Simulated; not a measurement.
# Li₂HfO₃: what the fields show

Input

```
crystal:
  lattice:
    - [-1.5679916261, 1.9917533685, 6.0267440544]
    - [1.5679916261, -1.9917533685, 6.0267440544]
    - [1.5679916261, 1.9917533685, -6.0267440544]
  atoms:
    - { symbol: Li, position: [0.817365813, 0.317365813, 0.5] }
    - { symbol: Li, position: [0.182634187, 0.682634187, 0.5] }
    - { symbol: Hf, position: [0.5, 0.0, 0.5] }
    - { symbol: O, position: [0.0, 0.0, 0.0] }
    - { symbol: O, position: [0.3354016543, 0.8354016543, 0.5] }
    - { symbol: O, position: [0.6645983457, 0.1645983457, 0.5] }
kpoints:
  mp_grid: { grid: [12, 12, 12] }
  band_path:
    path:
      - [0.0, 0.0, 0.0]
      - [0.5, 0.5, -0.5]
      - [0.2669224013, 0.7330775987, -0.2669224013]
      - [-0.2669224013, 0.2669224013, 0.2669224013]
      - [0.2773052171, -0.2773052171, 0.2773052171]
      - [0.7226947829, 0.2773052171, -0.2773052171]
      - [0.0, 0.5, 0.0]
      - [0.25, 0.25, 0.25]
      - [0.5, 0.0, 0.0]
    npoints: 1
hamiltonian:
  xc: r2scan
  dispersion: rvv10
scf:
  occupations: { method: fermi_dirac, width: 0.03 }
  n_extra_bands: 5
output:
  forces: true
  stress: true
  eigenvalues: true
  write_density: true
  write_potential: true
  elf: true
  volumetric_format: npy
```

Command:

```sh
dft run input.yaml --threads 2 --pin off --max-ram 2211MiB --backend cpu --events-out ev --progress --plain --runs-dir out
```

Below, planes, directions and counts refer to the conventional cell (a = 3.14 Å, b = 3.98 Å, c = 12.05 Å, α = 90.00°, β = 90.00°, γ = 90.00°).

Space group Immm; a cell that goes back to a database of computed crystals (as listed there, or changed since), not necessarily the ambient phase; started from the Ca2CuO3-71 prototype, which need not be the ambient phase.

Method: DFT, r2SCAN+rVV10, plane waves, PAW.

Core electrons are frozen (PAW), and the valence fields are smoothed inside the atomic spheres.

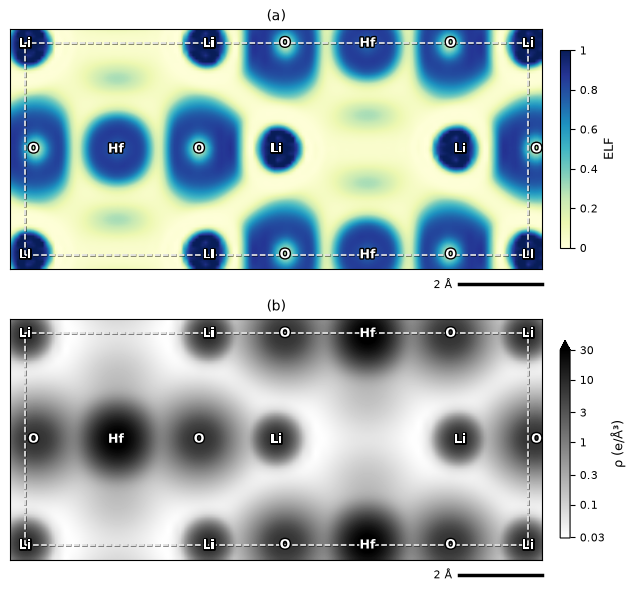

Figure 1. (a) electron localisation function; (b) valence pseudo-density on the (11̄0) plane of the conventional cell.

**What do the fields say about this system?**

- The section cuts through Li, Hf and O sites.
- Li–O (1.84 Å): ρ at the midpoint is about 0.5 e/Å³; the ELF peaks at about 0.90 in the valence shell of O, 0.7 Å from its nucleus, and falls to about 0 next to Li; a closed-shell, largely ionic contact.
- Hf–O (1.98 Å): ρ is about 1 e/Å³ halfway; the ELF peaks at about 0.85 in the valence shell of O, 0.6 Å from its nucleus, and drops to about 0.20 between the two atoms: no shared electron pair shows on this line.
- Between the atoms the lowest density in this plane is 0.03 e/Å³.
- The features right at Li and Hf lie inside the PAW spheres, where the map follows smoothed inner orbitals and isn't to be read closely.

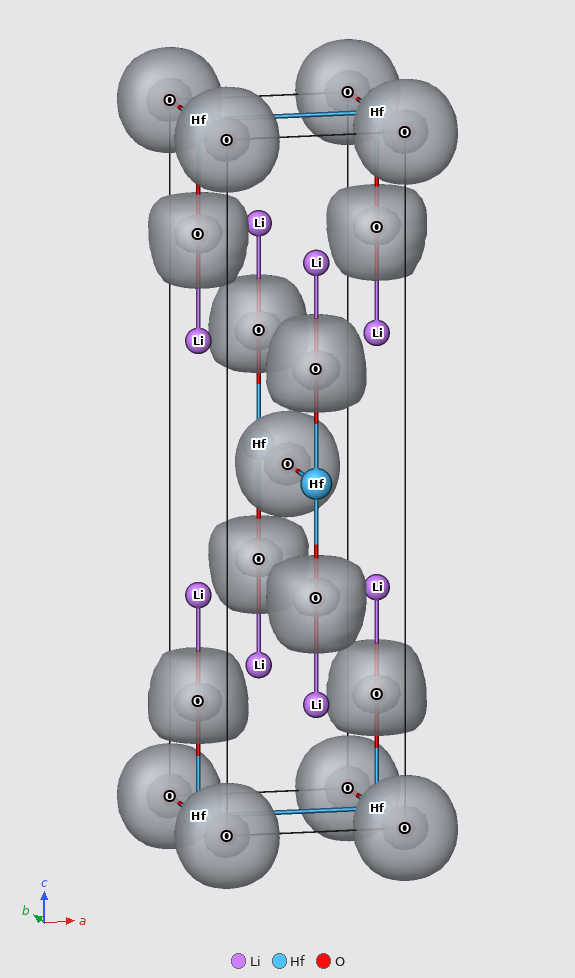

Figure 2. Isosurface of the ELF at 0.7 (grey), seen slightly off an axis. Core shells and regions of very low density are left out. Sticks mark near contacts.

**Where are the electrons localised?**

The ELF exceeds this value in six regions wrapped around O (the valence shell of each), counted in one cell of 12 atoms. Any copies at cell faces, edges or corners count once.

The r2SCAN+rVV10 single point behind this (6 atoms in its input) took 66 s of wall time on 2 threads of Intel Xeon at 2.7 GHz, with a peak memory of 1.1 GiB. The host was shared, and the program was a development build.
